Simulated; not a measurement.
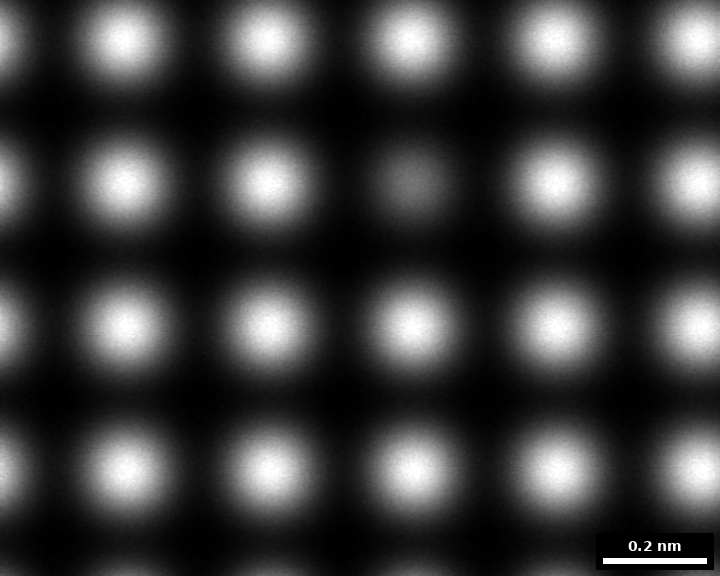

Dark-field STEM-like image of TePt (Fm-3m, No. 225) along [001]. Simulation: incoherent imaging, intensity Z^1.7 per atom, probe width 1.30 Å, thin sample. Shot noise and a slight drift were added.

The sample is 1 repeat (5.6 Å) thick. One point defect was put into the perfect crystal, without relaxing the atoms around it. Brightness is counted from the darkest point of the image. Host structure: the end point of a relaxation with DFT PBE, scalar-relativistic, plane waves, PAW; the starting structure was generated, so it need not be a known form of this composition.

Where is the defect (in Å from the left and the top edge), and what does its contrast suggest?

At about 8 Å from the left and 4 Å from the top. The column is dimmer, which points to a vacancy or a lighter atom. The column holds 2 atoms (Pt + Te) through the sample, and one Pt atom is replaced by Ni, so its peak drops to about 45 % of that of its equals.

The PBE cell relaxation behind this (6 atoms in its input) took 3.3 min (wall time) on one thread of Intel Xeon Platinum 8488C (Sapphire Rapids), with a peak memory of 0.73 GiB. The host was shared, and the program was a development build.
